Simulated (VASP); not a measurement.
# A series of single points on RuS2

System: RuS2 (P4/mmm, 3 atoms in the cell).
Method: Kohn-Sham DFT of a periodic cell, PBE, VASP PAW PBE potentials, recommended, no spin polarisation (VASP 6.6.1).

The 7 runs differ only in the geometry, by an even scaling of the cell at fixed fractional positions. The structure was built on a prototype by a generator; it need not be a known phase.

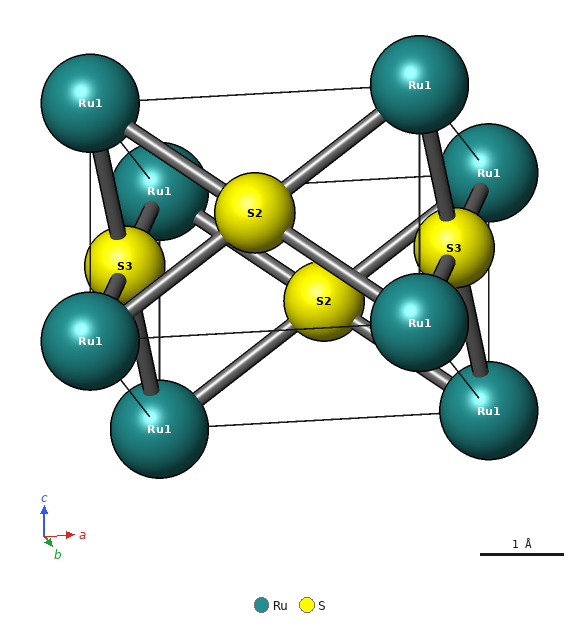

Figure 1. The structure of run 4 (ball-and-stick view of the cell of the calculation, seen at an oblique angle; atoms are numbered from 1 in the order of the input).

### INCAR of run 4
```
ALGO = Normal
EDIFF = 1E-7
ENCUT = 520
GGA = PE
ISIF = 2
ISMEAR = -1
LASPH = T
LCHARG = T
LELF = T
LREAL = F
LVHAR = T
LWAVE = F
NBANDS = 20
NELM = 60
PREC = Accurate
SIGMA = 0.05
```

### KPOINTS of run 4
```
k-points
0
Gamma
  7 7 9
```

### POSCAR of run 4
```
RuS2
1.0
    4.0587300000      0.0000000000      0.0000000000
    0.0000000000      4.0587300000      0.0000000000
    0.0000000000      0.0000000000      2.9775100000
Ru S
1 2
Direct
    0.0000000000      0.0000000000      0.0000000000
    0.5000000000      0.0000000000      0.5000000000
    0.0000000000      0.5000000000      0.5000000000
```

Command:
```bash
cat potpaw_PBE.64/Ru_pv/POTCAR potpaw_PBE.64/S/POTCAR > POTCAR
mpirun -np 1 vasp_std > vasp.out
```

Lattice vectors (Å) and fractional positions of run 4:
```
   4.058730    0.000000    0.000000
   0.000000    4.058730    0.000000
   0.000000    0.000000    2.977510
Ru  0.000000  0.000000  0.000000
S   0.500000  0.000000  0.500000
S   0.000000  0.500000  0.500000
```

Run 2 has the same physical settings and fractional positions; its lattice vectors (Å) are:
```
   4.003876    0.000000    0.000000
   0.000000    4.003876    0.000000
   0.000000    0.000000    2.937268
```

### Results, with one run withheld

| run | volume per atom (Å³) | free energy per atom, from the lowest run given (meV) | pressure (GPa) |
| --- | --- | --- | --- |
| 1 | 15.369 | 27.53 | 9.37 |
| 2 | 15.696 | ? | ? |
| 3 | 16.023 | 2.91 | 2.76 |
| 4 | 16.350 | 0.00 | −0.03 |
| 5 | 16.677 | 2.50 | −2.53 |
| 6 | 17.004 | 9.83 | −4.77 |
| 7 | 17.331 | 21.48 | −6.76 |

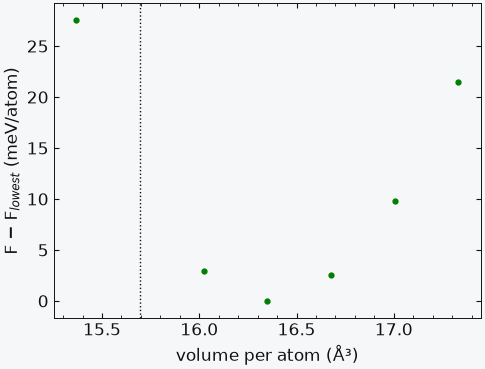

Figure 2. Free energy per atom of the runs given; the dotted line marks run 2.

What should run 2 give?

A cubic polynomial in V^(−2/3) (the Birch–Murnaghan form), fitted to the 6 runs given, misses them by under 0.01 meV per atom. With x = V^(−2/3) − 0.15468 Å⁻², it reads F = 0.16936 − 646.38 x + 6.272e+05 x² + 1.1235e+06 x³ (meV per atom). At run 2 it gives 11.85 meV per atom, and the run itself gives 11.84. The slope of the fit gives a pressure −dF/dV of 5.97 GPa there, and the run prints 5.88 GPa. The two needn't agree exactly: the fit is approximate, and the printed stress carries an error of its own. The fit has its minimum at 16.356 Å³ per atom, where V d²F/dV² gives 132 GPa. Cell shape and fractional positions are held, so this is the stiffness under even scaling; the relaxed bulk modulus wasn't computed.

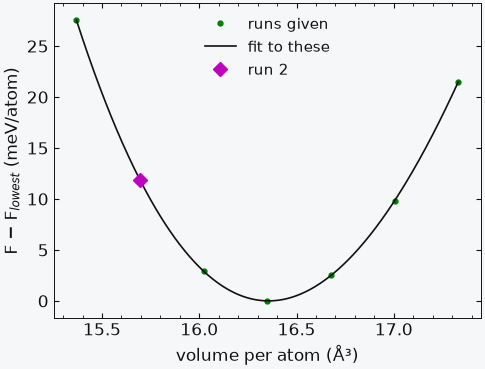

Figure 3. The fit and the withheld run.

### OSZICAR and lines of OUTCAR (run 2)
```
N       E                     dE             d eps       ncg     rms          rms(c)
DAV:   1     0.198709266150E+03    0.19871E+03   -0.14207E+04  2008   0.124E+03
DAV:   2    -0.837052182125E+01   -0.20708E+03   -0.20171E+03  2344   0.323E+02
DAV:   3    -0.168745375007E+02   -0.85040E+01   -0.83709E+01  2436   0.628E+01
DAV:   4    -0.170059652087E+02   -0.13143E+00   -0.13127E+00  2468   0.791E+00
DAV:   5    -0.170088751842E+02   -0.29100E-02   -0.29094E-02  2680   0.106E+00    0.211E+01
DAV:   6    -0.177564947729E+02   -0.74762E+00   -0.24924E+01  2236   0.259E+01    0.156E+01
DAV:   7    -0.162347480056E+02    0.15217E+01   -0.96044E+00  2188   0.196E+01    0.825E+00
DAV:   8    -0.162106258942E+02    0.24122E-01   -0.27094E-01  2216   0.346E+00    0.191E+00
DAV:   9    -0.162112732319E+02   -0.64734E-03   -0.54776E-03  2548   0.471E-01    0.423E-01
DAV:  10    -0.162112397982E+02    0.33434E-04   -0.76220E-04  2240   0.197E-01    0.115E-01
DAV:  11    -0.162112782650E+02   -0.38467E-04   -0.79233E-05  2380   0.488E-02    0.216E-02
DAV:  12    -0.162112836025E+02   -0.53376E-05   -0.18017E-05  2280   0.235E-02    0.101E-02
DAV:  13    -0.162112846551E+02   -0.10525E-05   -0.91987E-06  2280   0.181E-02    0.528E-03
DAV:  14    -0.162112845292E+02    0.12591E-06   -0.36031E-06  2252   0.971E-03    0.233E-03
DAV:  15    -0.162112845510E+02   -0.21807E-07   -0.27701E-07  1556   0.279E-03
   1 F= -.16211285E+02 E0= -.16198474E+02  d E =-.256214E-01
[... from OUTCAR:]
  free energy    TOTEN  =       -16.21128455 eV
  energy without entropy =      -16.18566311  energy(sigma->0) =      -16.19847383
 E-fermi :   8.5793     XC(G=0): -11.5539     alpha+bet :-14.4656
  free  energy   TOTEN  =       -16.2112845510 eV
  energy  without entropy=      -16.1856631084  energy(sigma->0) =      -16.19847383
```

Wall time of the runs with 3 atoms in the input: PBE equation of state (6 runs), 29 to 56 s each; PBE single point, 46 s. They ran on one MPI rank of Intel Xeon Platinum 8488C (Sapphire Rapids). This isn't a like-for-like benchmark. The hosts were shared, so the times are rough.
